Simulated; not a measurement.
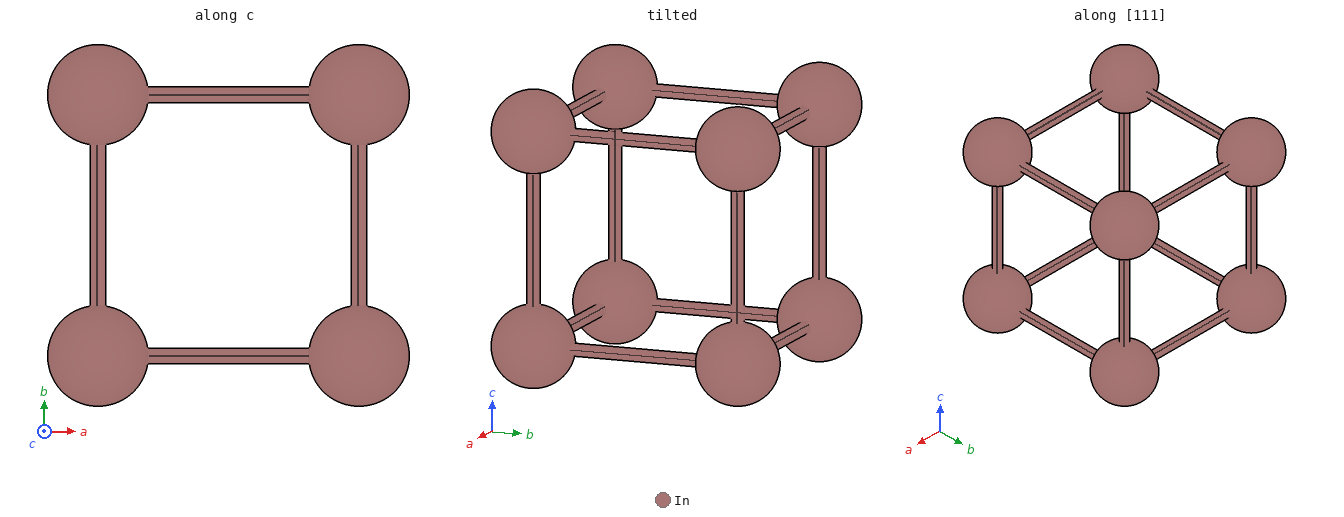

We look at a ball-and-stick model of the crystal along the c axis, slightly off an axis and along [111]. Lines trace the edges of the conventional unit cell.

Connected in the drawing: In–In up to 3.37 Å (cut-off distances).

Q: How many atoms does the cell contain?

A: 1 (indium), counting shared atoms by their share.

Q: What kind of lattice is this?

A: Primitive cubic.

Q: Space group?

A: Pm-3m (No. 221), with In on 1a.

Q: What structure family is shown?

A: Simple cubic (α-Po type).

Q: Does the bonding give isolated units, chains, sheets or a framework?

A: The bonds build a three-dimensional framework.

The cell started as a textbook structure type filled with this element (whether it is the usual form wasn't checked). The geometry is the end of a relaxation with DFT PBEsol, scalar-relativistic, plane waves, PAW.

Time and hardware: the PBEsol cell relaxation behind this took 7.3 s of wall time on one thread (processor not recorded). The program was a development build.
